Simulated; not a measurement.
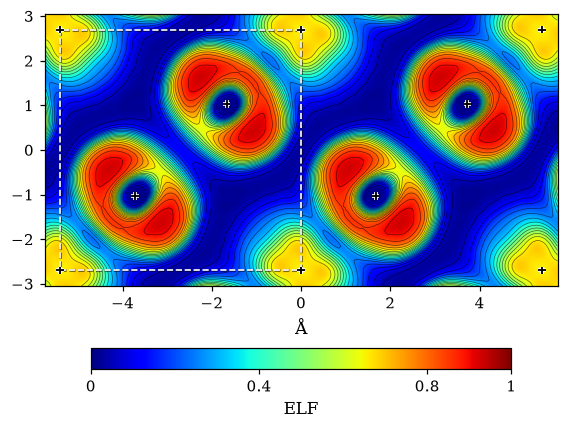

The electron localisation function on a plane through atoms (crosses mark nuclei in the plane).

The calculation used DFT, r2SCAN+rVV10, plane waves, PAW.

Candidates:
A. TlGaSe2, a = 3.80 Å, b = 3.80 Å, c = 22.92 Å, α = 90.00°, β = 90.00°, γ = 120.00°. Space group R-3m; a structure from a database of computed crystals, not necessarily the ambient phase; started from the LiGaO2-166 prototype, which need not be the ambient phase.
B. Li2HfN2, a = 5.11 Å, b = 5.11 Å, c = 6.28 Å, α = 90.00°, β = 90.00°, γ = 110.05°. Space group Cmmm; a structure from a database of computed crystals, not necessarily the ambient phase; started from the K2NiP2-63 prototype, which need not be the ambient phase.
C. PtS2, a = 5.40 Å, b = 5.40 Å, c = 3.79 Å, α = 90.00°, β = 90.00°, γ = 90.00°. Space group P4₂/mnm; a structure from a database of computed crystals, not necessarily the ambient phase; started from the MgH2-136 prototype, which need not be the ambient phase.

Question: Which system is this?

Answer: Candidate C: PtS2 on the (001) plane of the conventional cell, which holds Pt and S. Pt–S (2.36 Å): the ELF peaks at about 0.85 in the valence shell of S, 0.8 Å from its nucleus, and is about 0.40 at the midpoint.

Run times: 3 timed runs behind this (r2SCAN+rVV10 single point; inputs of 4 to 10 atoms) took 20 to 26 s of wall time each, on 2 to 4 threads of Arm Neoverse V1 or Arm Neoverse V2. Launch command of the longest: `dft run input.yaml --threads 2 --pin off --max-ram 2211MiB --backend cpu --events-out ev --progress --plain --runs-dir out`. The hosts were shared, so the times are rough. The program was a development build.
